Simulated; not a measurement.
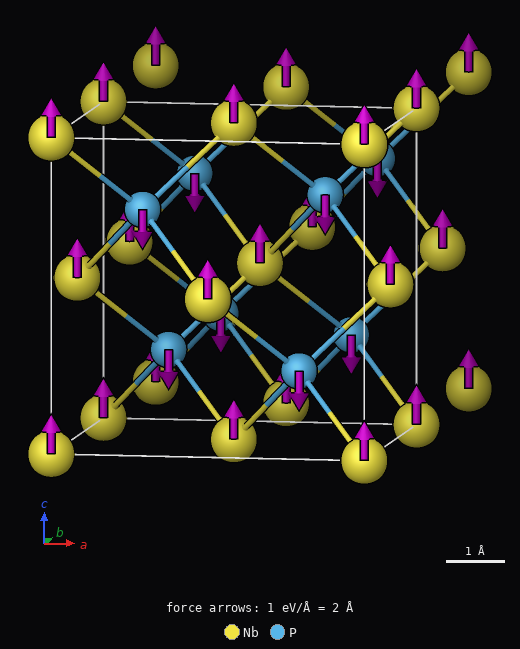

A changed version of solid NbP (built on the zincblende type), with the computed forces as purple arrows. Besides, the cell is strained by +1.0 % along [1 −1 0], −1.0 % along [1 1 0], none along the third axis (volume 0.0 %). The picture is a ball-and-stick view of the conventional cell (4 times the calculation's cell), repeated 1 × 2 × 1 with one cell outlined, seen slightly off an axis. Lengths and directions refer to the drawn axes.

Method: DFT PBEsol, scalar-relativistic, plane waves, PAW. Settings: plane-wave cutoff 420 eV; k-point mesh 10 × 10 × 10; occupations gaussian; smearing width 0.05 eV; no spin polarisation.

Q: Describe the distortion and the response.

A: The atoms keep their fractional coordinates. No relaxation follows. Among the bonded contacts that change: Nb–P 2.393 → 2.377 to 2.409 Å. The space group (tolerance 0.01 Å) goes from F-43m (No. 216) to Imm2 (No. 44). Energy change: +2.1 meV per atom. Pressure: 0.0 GPa before, 0.1 GPa after. The principal stresses (compression positive) are 1.7 GPa along [1 1 0], 0.1 GPa along c, −1.5 GPa along [1 −1 0]. The largest forces, 0.36 eV/Å, act on Nb and P; on the P atom it points along −c.

Wall times with 2 atoms in the input: PBEsol single point, 4 s; PBEsol elastic-constant run, 34 s. They ran on 4 threads (processor not recorded). Launch command: `dft run input.yaml --threads 4 --pin off --max-ram 4096MiB --backend cpu --events-out ev --progress --plain --runs-dir out`. The times give a sense of scale, and aren't a controlled comparison. The program was a development build.
